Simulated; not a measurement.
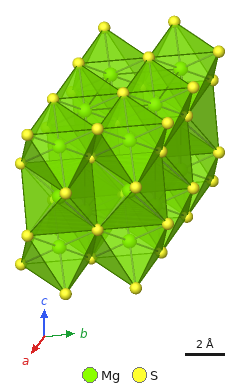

This is the input geometry for a relaxation of crystalline MgS (built on the NiAs type). Style: polyhedral. Shown: the cell of the calculation, repeated 2 × 1 × 1 with one cell outlined, from a free direction.

These are results of an electronic-structure code, DFT, r2SCAN, plane waves, PAW, not measurements.

The input:
```yaml
crystal:
  lattice:
    - [3.6656507645, 0.0, 0.0]
    - [-1.8328253823, 3.1745466835, 0.0]
    - [0.0, 0.0, 6.1784098559]
  atoms:
    - { symbol: Mg, position: [0.0, 0.0, 0.0] }
    - { symbol: Mg, position: [0.0, 0.0, 0.5] }
    - { symbol: S, position: [0.3333333333, 0.6666666667, 0.25] }
    - { symbol: S, position: [0.6666666667, 0.3333333333, 0.75] }
kpoints:
  mp_grid: { grid: [12, 12, 4] }
hamiltonian:
  xc: r2scan
scf:
  occupations: { method: fermi_dirac, width: 0.02 }
relax:
  f_tol: 0.005
  cell: {}
```

Command:
```bash
dft run input.yaml --threads 2 --pin off --max-ram 2211MiB --backend cpu --events-out ev --progress --plain --runs-dir out
```

> What does the optimiser find from here?

No atom moves by more than 0.005 Å relative to the cell. Cell: a = b 3.666 → 3.645 Å (−0.6 %), c 6.178 → 6.147 Å (−0.5 %). Volume −1.6 %. Near-neighbour distances that change, for instance: Mg1–S3 2.620 → 2.606 Å. The space group stays P6_3/mmc (No. 194). Over 2 accepted moves (4 points after the start) the energy falls by 1.1 meV per atom. All forces vanish by symmetry, so only the cell relaxes. The pressure goes from −1.23 to 0.00 GPa. The line search rejected the trial step at point 2 of the run, counted from 0. At 1 point the geometry stayed and the basis and grid were re-selected for the new cell (energy shift of 0.1 meV per atom at most each time).

The structure at the end:

```xyz
4
Lattice="3.6454 0.0000 0.0000 -1.8227 3.1570 0.0000 0.0000 0.0000 6.1474" Properties=species:S:1:pos:R:3 pbc="T T T"
Mg    1.8227    3.1570    6.1474
Mg    1.8227    3.1570    3.0737
S     0.0000    2.1047    1.5368
S     1.8227    1.0523    4.6105
```

The r2SCAN relaxation behind this (4 atoms in its input) took 8.9 s of wall time on 2 threads of Intel Xeon 6975P-C (Granite Rapids), with a peak memory of 0.61 GiB. The host was shared, so the time is rough. The program was a development build.
